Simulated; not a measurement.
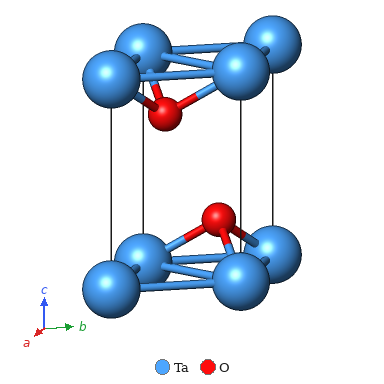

System: TaO₂, space group P-3m1 (No. 164) (cell built by us, not taken from a database). The picture shows the cell.

The given structure:
```xyz
3
Lattice="3.0581 0.0000 0.0000 -1.5291 2.6484 0.0000 0.0000 0.0000 4.8659" Properties=species:S:1:pos:R:3 pbc="T T T"
Ta    0.0000    0.0000    0.0000
O     0.0000    1.7656    1.0780
O     1.5291    0.8828    3.7879
```

Input of one of the runs behind the figure:
```
crystal:
  lattice:
    - [3.058114275, 0.0, 0.0]
    - [-1.5290571375, 2.6484046498, 0.0]
    - [0.0, 0.0, 4.8659074121]
  atoms:
    - { symbol: Ta, position: [0.0, 0.0, 0.0], spin: 2.5 }
    - { symbol: O, position: [0.3333333333, 0.6666666667, 0.2215345428] }
    - { symbol: O, position: [0.6666666667, 0.3333333333, 0.7784654572] }
basis:
  ecutwfc: 500
kpoints:
  mp_grid: { grid: [18, 18, 10] }
hamiltonian:
  xc: r2scan
scf:
  occupations: { method: gaussian, width: 0.1 }
  lower_state_search: "off"
output:
  forces: true
  stress: true
  eigenvalues: true
  populations: true
magnetization:
  spin_polarized: true
```

Launched with:
```bash
dft run input.yaml --threads 1 --pin off --max-ram 2560MiB --backend cpu --events-out ev --progress --plain --runs-dir out
```

Method: several magnetic starts of one crystal ranked at fixed atoms, signs over the magnetic atoms (u up, d down), a propagation vector with a half doubling the cell with reversed moments; plane-wave DFT of a periodic cell. Level: r2SCAN.

- cell charge: 0 e
- exact exchange fraction: 0
- potentials: PAW default
- wave cutoff: 500 eV
- k mesh: 18x18x10
- k shift: none
- occupation rule: Gaussian
- occupation width: 0.1 eV

The k mesh is that of the cell as given; doubled cells use half as many points along the doubled vectors; key: 1 = non-magnetic; 2 = ferromagnetic; 3 = parallel large; 4 = antiferromagnetic doubled q=(0 0 1/2); 5 = parallel small.

Describe the result: the energy above the lowest of each magnetic start.

Among these starts the lowest are no. 2, no. 3, no. 5 and no. 4, which are equal within what the calculation resolves; no. 1 is 7.929 meV/atom higher. In rising order: no. 2 (0.000), no. 3 (0.000), no. 5 (0.000), no. 4 (0.022), no. 1 (7.929), in meV/atom. The largest site moment, in μB, is 0.000 for no. 1, 0.259 for no. 2, 0.259 for no. 3, 0.255 for no. 4 and 0.259 for no. 5. The final order is non-magnetic for no. 1, ferromagnetic for no. 2, ferromagnetic for no. 3, antiferromagnetic for no. 4 and ferromagnetic for no. 5.

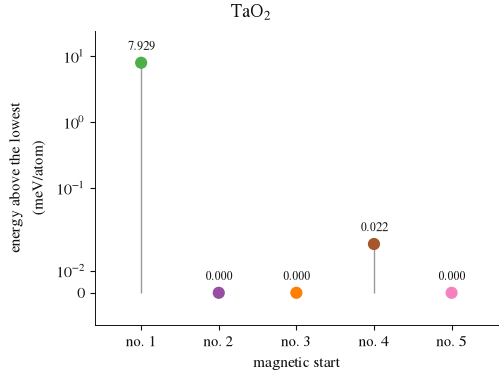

The energy axis is linear near zero and logarithmic beyond.

Keep in mind: not tested for a lower state; the state may not be the lowest.

Run times: 5 timed runs behind this (r2SCAN single point; inputs of 3 to 6 atoms) took 46 s to 3.1 min of wall time each (median 3 min), on one thread of Intel Xeon at 2.5 GHz (Skylake/Cascade Lake). The hosts were shared with other jobs. The program was a development build.
